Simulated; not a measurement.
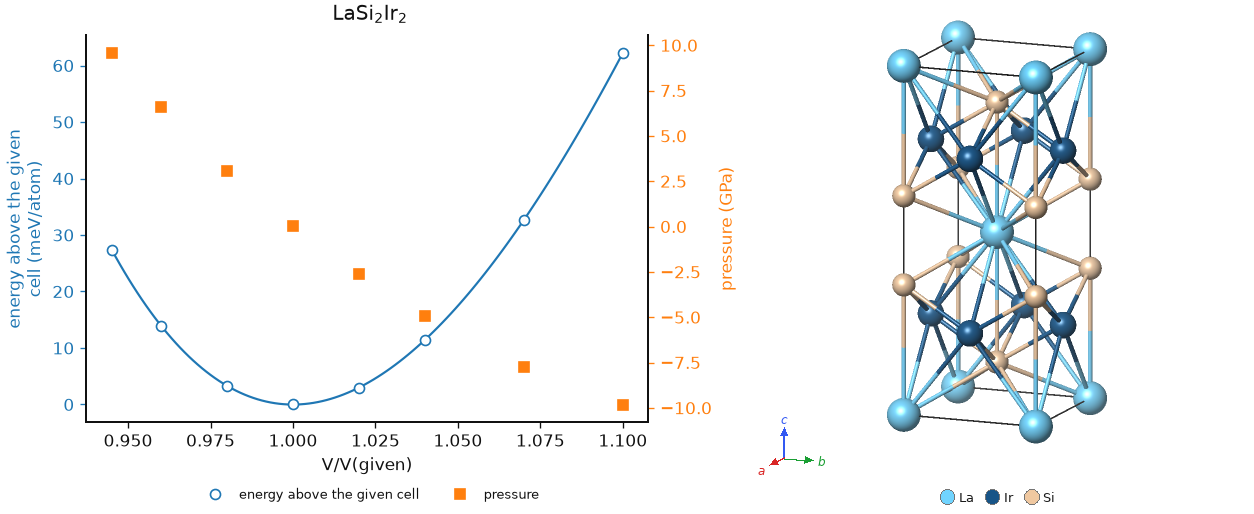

Figure. Energy above the given cell and pressure against V/V(given) for LaSi₂Ir₂, space group I4/mmm (No. 139) (cell built by us, not taken from a database). The conventional cell is drawn beside the plot.

V(given) is 17.78 Å³/atom.

A third-order Birch–Murnaghan fit gives V0 = 17.78 Å³/atom, B0 = 142 GPa and B′ = 6.4. The energy above the given cell is 27.42 meV/atom at V/V(given) 0.945 and 62.20 meV/atom at 1.100; the lowest computed point is at V/V(given) 1.000 (0.00 meV/atom), and no other minimum shows. The pressure falls from 9.6 GPa at V/V(given) 0.945 to −9.8 GPa at 1.100, and changes sign near 1.000. The solid is metallic at every point.

How it was computed, with an electronic-structure code: plane-wave density functional theory, PAW datasets, Gaussian smearing 0.05 eV: equation of state, the given cell scaled in volume with shape and atoms relaxed at each volume (as far as symmetry leaves them free); third-order Birch-Murnaghan fit. Level: PBE, no spin polarisation.

- PAW set: soft_2
- wave cutoff: 420 eV
- k mesh: 10×10×10
- symmetry use: detected

Cell as given: a = 5.954 Å, b = 5.954 Å, c = 5.954 Å, α = 139.29°, β = 139.29°, γ = 58.93°; 5 atoms.

Wall time of the runs with 5 atoms in the input, where recorded: PBE fixed-volume relaxation (7 runs), 52 to 63 s each; PBE single point, 82 s. They ran on 4 threads of AMD EPYC (Zen 3). This isn't a like-for-like benchmark. The hosts were shared, and the program was a development build.
